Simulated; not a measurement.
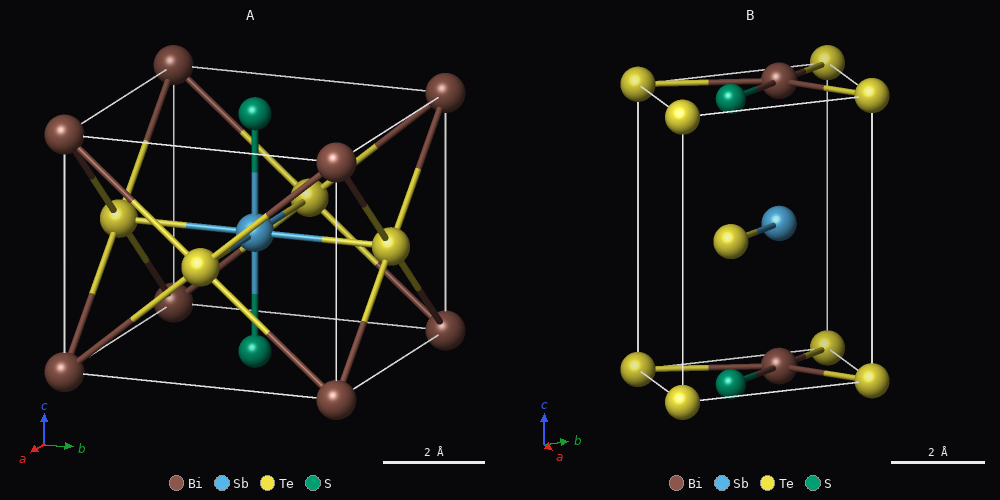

Two structures of BiSbTe2S, each relaxed to rest (conventional cells in solid outline, small ones repeated, not to one scale). Method: DFT PBE, scalar-relativistic, plane waves, PAW, without spin polarisation.

### Characterise the two forms.

A: 5 atoms a cell on a primitive tetragonal lattice, P4/mmm. B: 5 atoms a cell on a primitive hexagonal lattice, P-6m2.

### Which form lies lower?

B is lower, by 168 meV/atom at this level of theory (energies at zero smearing). Volumes: A 32.8, B 31.2 Å³/atom.

One or both may be structure types tried for this composition rather than known phases.

Timing: of two timed runs behind this (PBE cell relaxation), the shorter needed 1.9 min of wall time and the longer 4.8 min, on one thread of AMD EPYC 7R43 (Zen 3). Shared hosts; development build.
